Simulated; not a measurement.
**Al₂GaN₃: density, localisation and related maps**

Input file:

```
crystal:
  lattice:
    - [-1.56869921, 4.65201852, 2.20713613]
    - [1.56869921, -4.65201852, 2.20713613]
    - [1.56869921, 4.65201852, -2.20713613]
  atoms:
    - { symbol: Al, position: [0.42682841, 0.26013273, 0.16669568] }
    - { symbol: Al, position: [0.09343705, 0.26013273, 0.83330432] }
    - { symbol: Ga, position: [0.72944476, 0.22944476, 0.5] }
    - { symbol: "N", position: [0.33632323, 0.00413912, 0.33218411] }
    - { symbol: "N", position: [0.67195501, 0.00413912, 0.66781589] }
    - { symbol: "N", position: [0.00100953, 0.00100953, 0.0] }
kpoints:
  mp_grid: { grid: [8, 8, 8] }
hamiltonian:
  xc: pbesol
scf:
  occupations: { method: fermi_dirac, width: 0.03 }
relax:
  f_tol: 0.01
  cell: {}
  max_steps: 120
output:
  write_density: true
  write_potential: true
  elf: true
  volumetric_format: npy
```

Launched as:

```sh
dft run input.yaml --threads 2 --pin off --max-ram 2211MiB --backend cpu --events-out ev --progress --plain --runs-dir out
```

Below, planes, directions and counts refer to the conventional cell (a = 3.13 Å, b = 9.37 Å, c = 4.41 Å, α = 90.00°, β = 90.00°, γ = 90.00°).

The fields are those of the run's last geometry, not of the input's.

Space group Imm2; a cell that goes back to a database of computed crystals (as listed there, or changed since), not necessarily the ambient phase; started from the Cu2GeS3-44 prototype, which need not be the ambient phase.

These are results of DFT, PBEsol, plane waves, PAW, not measurements.

The density is the valence pseudo-density of a PAW calculation; it isn't the true density close to the nuclei.

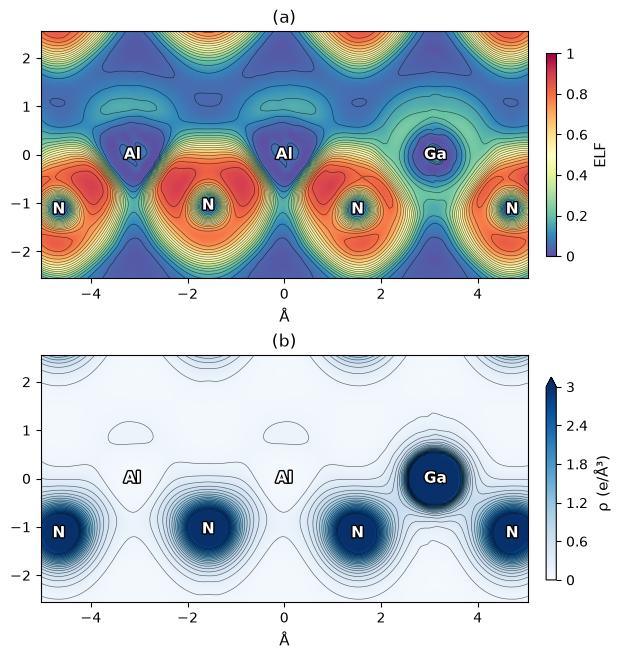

Figure 1. (a) electron localisation function; (b) valence pseudo-density on the (100) plane of the conventional cell.

Question: What does the map show?

Answer: Atoms in the plane: Al, Ga and N.
Al–N (1.89 Å): the density is about 0.69 e/Å³ at the midpoint; the ELF peaks at about 0.90 between the atoms: a shared but strongly polarised pair.
Ga–N (1.96 Å): the density is about 0.72 e/Å³ at the midpoint; the ELF peaks at about 0.80 in the valence shell of N, 0.7 Å from its nucleus, and is about 0.45 at the midpoint.
Between the atoms the lowest density in this plane is 0.03 e/Å³.

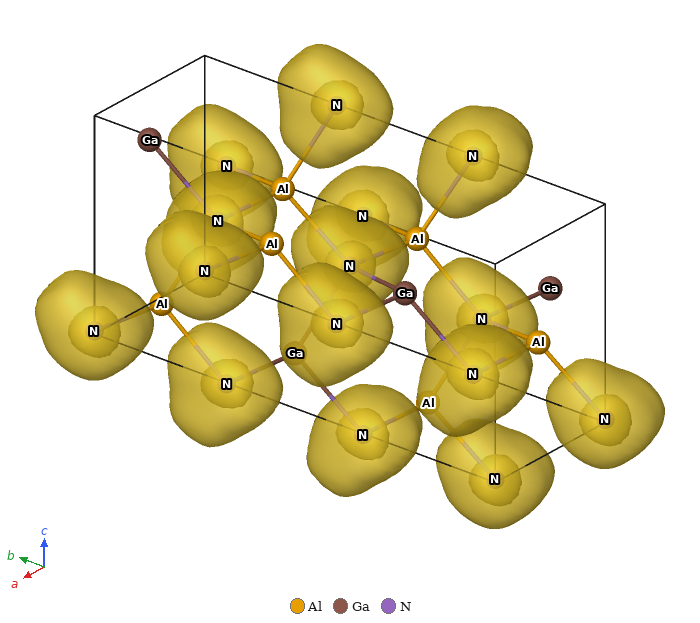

Figure 2. Isosurface of the electron localisation function at 0.7 (yellow), seen at an oblique angle. Core shells and regions of very low density are left out. Sticks mark near contacts.

Question: Where are the electrons localised?

Answer: The ELF exceeds this value in six regions on N in which the atom's valence shell and bonds are merged, counted in one cell of 12 atoms. Regions shared between cells count once. Profiles from the grid: Ga–N (1.95 Å): the ELF peaks at about 0.85 in the valence shell of N, 0.7 Å from its nucleus, and is about 0.45 at the midpoint.

Question: Does the calculation make it a metal, or give it a gap?

Answer: It is gapped, with a Kohn–Sham gap of 3.2 eV on the k-point mesh (the band edges may lie off the mesh, which would make the gap smaller).

The PBEsol relaxation behind this (6 atoms in its input) needed 49 s of wall time on 2 threads of Arm Neoverse V2, with a peak memory of 0.47 GiB. The host was shared with other jobs. The program was a development build.
